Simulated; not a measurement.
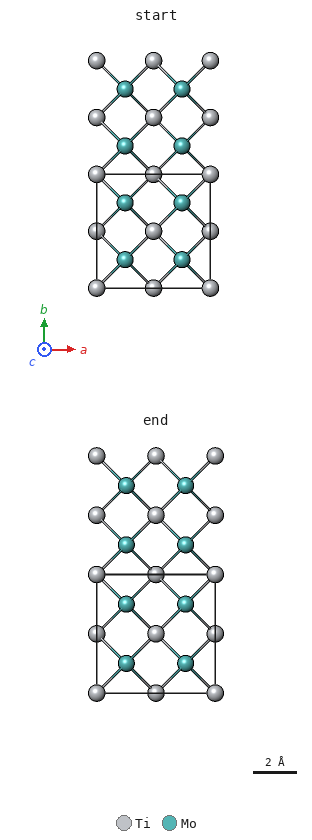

The structure of solid TiMo (a generated structure, set up in F-43m) (coarse preliminary run) before (top) and after (bottom) a relaxation, at one scale.

A ball-and-stick model of the conventional cell (4 times the calculation's cell), repeated 1 × 2 × 1 with one cell outlined, seen along the c axis. Lengths and directions refer to the drawn axes.

These are results of DFT PBE, scalar-relativistic, plane waves, PAW, not measurements.

Input file:
```yaml
crystal:
  lattice:
    - [0.0, 2.70142409, 2.70142409]
    - [2.70142409, 0.0, 2.70142409]
    - [2.70142409, 2.70142409, 0.0]
  atoms:
    - { symbol: Ti, position: [0.0, 0.0, 0.0] }
    - { symbol: Mo, position: [0.25, 0.25, 0.25] }
basis:
  ecutwfc: 420
kpoints:
  mp_grid: { grid: [6, 6, 6] }
hamiltonian:
  xc: pbe
scf:
  occupations: { method: gaussian, width: 0.1 }
  lower_state_search: "off"
output:
  forces: true
  stress: true
  eigenvalues: true
relax:
  adjacent_minimum: "off"
  f_tol: 0.04
  max_steps: 70
  cell: { stress_tol: 0.4 }
```

Run as
```bash
dft run input.yaml --threads 1 --pin off --max-ram 2560MiB --backend cpu --events-out ev --progress --plain --runs-dir out
```

Describe what moved and what it gained.

The atoms keep their places relative to the cell (all moves are under 0.005 Å). Cell: a = b = c 5.403 → 5.634 Å (+4.3 %). Volume +13.4 %. Near-neighbour distances that change, for instance: Ti1–Mo2 2.340 → 2.439 Å. The space group stays F-43m (No. 216). Over 3 accepted moves (4 points after the start) the energy falls by 0.160 eV per cell of the calculation. All forces vanish by symmetry, so only the cell relaxes. The pressure goes from 10.78 to 0.01 GPa. The SCF was repeated once at an unchanged geometry on a basis and grid sized afresh for the cell, which shifted the energy by 0.9 meV per cell of the calculation at most.

The PBE cell relaxation behind this (2 atoms in its input) took 10 s on one thread of Intel Xeon at 2.7 GHz, with a peak memory of 0.35 GiB. The host was shared with other jobs. The program was a development build.
